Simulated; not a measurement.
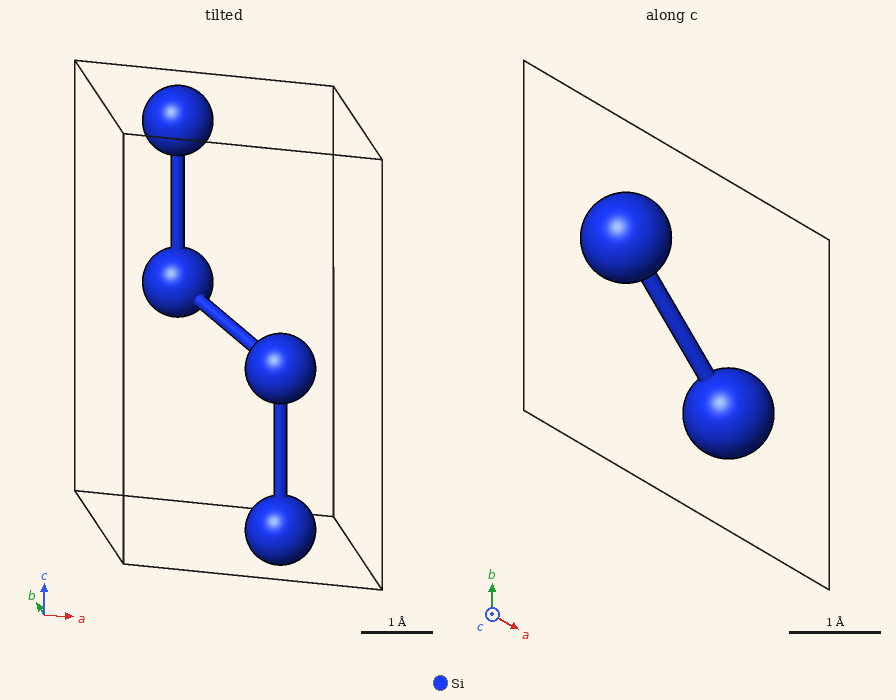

Shown here is a ball-and-stick view of the crystal, taken slightly off an axis and along the c axis. The unit cell is outlined; an atom on or near a face, edge or corner is repeated at each equivalent position.

Si, a = 3.904 Å, b = 3.850 Å, c = 6.341 Å, α = 90.00°, β = 90.00°, γ = 120.46°. Strictly the space group is Cmcm (No. 63, within 0.01 Å). It is a distorted form of a primitive hexagonal structure, space group P6_3/mmc (No. 194) within 0.25 Å: hexagonal diamond (lonsdaleite type). Source of the structure: a structure type filled with this element by a generator (whether the element takes this form wasn't checked). The cell was then strained or its atoms displaced on purpose. An electronic-structure calculation with the program was run on it.

This one geometry was computed with an electronic-structure code (DFT, plane waves, PAW) at three levels of theory: r2SCAN, PBE and HSE06. It was relaxed with r2SCAN and then strained.

Question: Which level gives the highest pressure at this volume, and what does that say about its equilibrium volume?

Answer: Highest: PBE (-0.4 GPa), which points to the largest equilibrium volume. Lowest, with the smallest volume: r2SCAN (-1.7 GPa) and HSE06 (-1.9 GPa). Levels within 0.5 GPa of each other can't be told apart.

Question: How does the band gap change with the level of theory?

Answer: PBE: a gap of 0.22 eV, indirect; r2SCAN: a gap of 0.39 eV, indirect; HSE06: a gap of 0.76 eV, indirect.

Question: Collect the results in a table.

Answer:
| level | cutoff (eV) | k-mesh of the run's cell | gap (eV) | pressure (GPa) |
| --- | --- | --- | --- | --- |
| r2SCAN | 500 | 12×12×4 | 0.39 | -1.7 |
| PBE | 420 | 12×12×4 | 0.22 | -0.4 |
| HSE06 | 420 | 6×6×4 | 0.76 | -1.9 |

Gaps are taken on the k-mesh, the band path or extra points of each run.

Wall time of the runs with 4 atoms in the input: PBE single point, 2.7 s; r2SCAN single point, 6.2 s; HSE06 single point, 43 s. They ran on 4 threads (processor not recorded). This isn't a like-for-like benchmark. The program was a development build.
